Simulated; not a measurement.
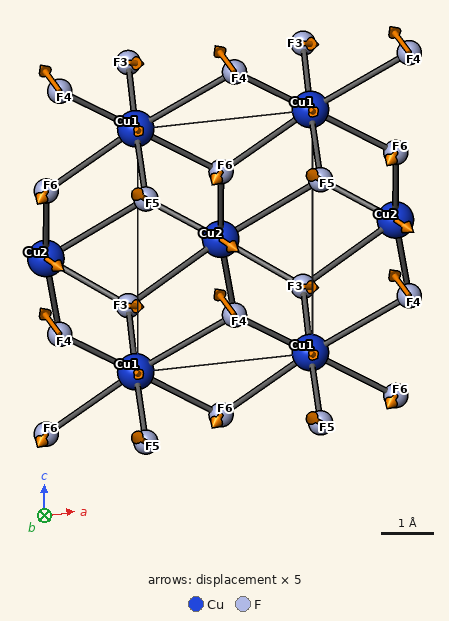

A relaxation of crystalline CuF$_{2}$ (a generated structure, set up in P1). The starting structure is drawn; orange arrows show the displacements (the part carried along by the change of the cell is left out), magnified 5 times.

Style: ball-and-stick. Shown: the cell of the calculation, along the b axis.

The start is a distorted structure.

All numbers below come from an electronic-structure code, DFT, PAW plane waves, r2SCAN.

Input
```yaml
crystal:
  lattice:
    - [3.44637, -0.015095, -0.014185]
    - [-0.020843, 4.679821, 0.047717]
    - [0.541228, 0.045488, 4.735093]
  atoms:
    - { symbol: Cu, position: [0.988369, 0.002034, 0.002876], spin: 1.0 }
    - { symbol: Cu, position: [0.474504, 0.52673, 0.509823], spin: 1.0 }
    - { symbol: F, position: [0.945907, 0.313284, 0.278482], spin: 0.0 }
    - { symbol: F, position: [0.553752, 0.800071, 0.191531], spin: 0.0 }
    - { symbol: F, position: [0.046731, 0.720183, 0.709073], spin: 0.0 }
    - { symbol: F, position: [0.476783, 0.212228, 0.787206], spin: 0.0 }
kpoints:
  mp_grid: { grid: [5, 4, 4], shift: [0.5, 0.5, 0.5] }
magnetization:
  spin_polarized: true
scf:
  occupations: { method: fermi_dirac }
  lower_state_search: "off"
hamiltonian:
  pseudopotentials: { kind: paw }
  xc: r2scan
basis:
  ecutwfc: 500
  fft_grid_basis: typed
relax:
  max_steps: 80
  cell: { p_target: 5.0 }
output:
  forces: true
  stress: true
  eigenvalues: true
  bader: false
  populations: true
  elf: true
  write_potential: true
  volumetric_format: npy
  dos:
    e_range: [-12, 8]
    de: 0.05
    projected: { site_lists: { Cu: [Cu], F: [F] } }
checkpoint:
  read: saved_state
```

Run as
```bash
dft run input.yaml --threads 2 --pin off --max-ram 4096MiB --backend cpu --events-out ev --progress --plain --runs-dir out
```

### Atoms of which element are displaced furthest, and by how much?

Fluorine: up to 0.18 Å, against 0.11 Å for copper.

### What did the optimiser do to the structure, and how much energy did it gain?

The atom that moves furthest relative to the cell is F4 (0.18 Å along [−1 1 1]). By element the largest moves are F 0.18 Å, Cu 0.11 Å. The volume changes by −14.6 %, with a 3.446 → 3.281 Å (−4.8 %), b 4.680 → 4.467 Å (−4.6 %), c 4.766 → 4.485 Å (−5.9 %), α 88.9° → 90.0°, β 83.7° → 83.2°, γ 90.5° → 90.0°. Some distances before and after: Cu2–F3 2.129 → 1.913 Å, Cu1–F6 2.100 → 1.913 Å, Cu2–F3 (another image) 2.446 → 2.262 Å, Cu1–F4 2.425 → 2.262 Å. Bond angles that change, for instance: F4–Cu2–F6 168.9° → 180.0°, F3–Cu2–F4 82.8° → 90.0°, F4–Cu2–F5 96.1° → 90.0°. The space group (tolerance 0.01 Å) goes from P1 (No. 1) to P2_1/c (No. 14). Over 11 accepted moves (14 points after the start) the energy falls by 65.5 meV per atom. With the target pressure of 5 GPa, the enthalpy E + pV changes by −123 meV per atom. Largest force component: 0.92 eV/Å at the start, 0.00049 eV/Å at the end. Pressure: −9.42 GPa at the start and 5.04 GPa at the end. The line search rejected the trial steps at points 10, 12 of the run, counted from 0. At 1 point the geometry stayed and the basis and grid were re-selected for the new cell (energy shift of 2.4 meV per atom at most each time). The program noted that the starting moments weren't kept.

Time and hardware: the run behind this (6 atoms in its input) took 3.9 min of wall time on 2 threads of AMD EPYC 9R45 (Zen 5), with a peak memory of 0.67 GiB. The host was shared with other jobs. The program was a development build.
